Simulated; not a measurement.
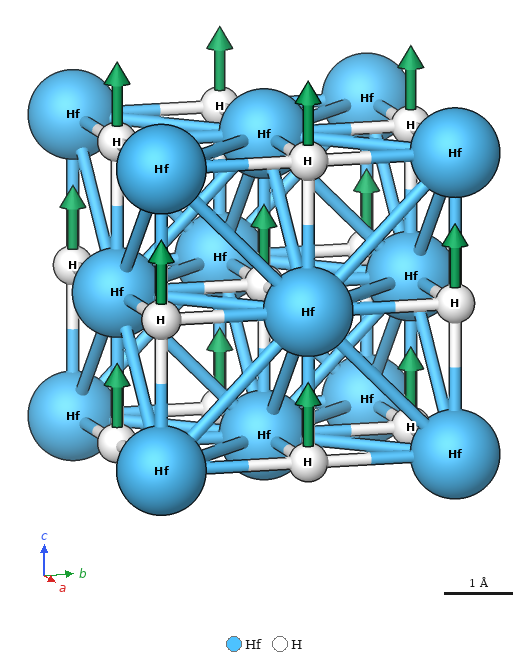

One vibrational mode of crystalline HfH (a generated structure) at the zone centre. Displacements are drawn as green arrows; their common scale and sign are arbitrary. The picture is a ball-and-stick view of the conventional cell (4 times the calculation's cell), seen slightly off an axis. Lengths and directions refer to the drawn axes.

Level of theory: DFT PBE, scalar-relativistic, plane waves, PAW. (plane-wave cutoff 420 eV; k-point mesh 24 × 24 × 24; occupations fermi dirac; smearing width 0.15 eV; no spin polarisation)

The frequencies depend somewhat on the k-mesh and the smearing.

Q: What mode is this, and where does it lie in the spectrum?

A: This is the T₁u mode (triply degenerate; one member of the set is drawn) at 706 cm⁻¹, the only optical level, infrared-active by symmetry. The Hf atoms hardly move; the H sublattice moves as a whole against them, along c; it stretches short H–Hf bonds (2.27 Å); the kinetic energy is shared as H 99 %, Hf 1 %. In this calculation the crystal has no gap, so free carriers would screen its infrared response.

Timing: the PBE phonon run behind this needed 2.3 min (wall time) on one thread of Arm Neoverse V1, with a peak memory of 1.5 GiB. Command: `dft run input.yaml --threads 1 --pin off --max-ram 2560MiB --backend cpu --events-out ev --progress --plain --runs-dir out`. The host was shared, so the time is rough. The program was a development build.
